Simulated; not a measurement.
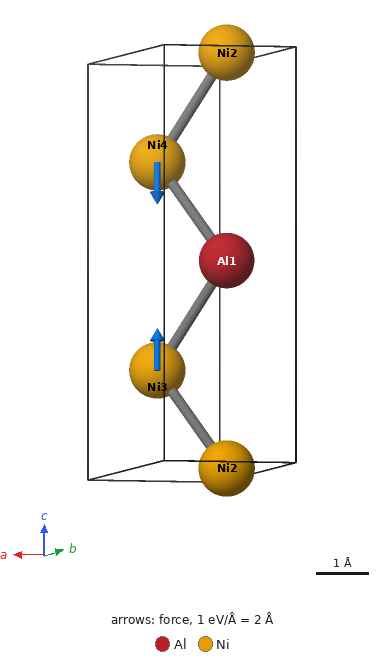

Starting geometry of a crystal of AlNi₃ (a generated structure, set up in P-6m2) (coarse preliminary run) with the computed forces as blue arrows. Style: ball-and-stick. Shown: the cell of the calculation, from a free direction.

These are results of an electronic-structure code, DFT PBE, scalar-relativistic, plane waves, PAW, not measurements. Set-up: plane-wave cutoff 420 eV; k-point mesh 6 × 6 × 2; occupations gaussian; smearing width 0.1 eV; collinear spin; cell and atoms relaxed; force threshold 0.04 eV/Å; at most 70 steps.

> What follows when this structure is relaxed?

It isn't relaxed: the largest force vector, on Ni atoms, is 0.42 eV/Å. The atoms end up moving mostly along the starting forces (cosine between the two patterns 1.00). The largest moves relative to the cell, 0.043 Å, are those of Ni3 and Ni4. Ni4 goes along −c. Al stays in place. The drawn cell changes as follows: a = b 2.548 → 2.615 Å (+2.6 %), c 8.138 → 7.865 Å (−3.3 %); the volume changes by +1.7 %. Some distances before and after: Al1–Al1 2.548 → 2.615 Å, Ni2–Ni2 2.548 → 2.615 Å, Al1–Ni3 2.511 → 2.445 Å. The space group stays P-6m2 (No. 187). Over 3 accepted moves (4 points after the start) the energy falls by 27.1 meV per atom. Largest force component: 0.42 eV/Å at the start, 0.0059 eV/Å at the end. The pressure goes from 2.88 to −0.09 GPa. At 1 point the geometry stayed and the basis and grid were re-selected for the new cell (energy shift of 0.1 meV per atom at most each time). The program noted that the starting moments weren't kept. The run took 22 s on 1 thread of Intel(R) Xeon(R) 6975P-C (Granite Rapids), on a shared host, peak memory 0.38 GiB.

Limits of the set-up: the k-point mesh may be coarse for a cell with partly filled bands.
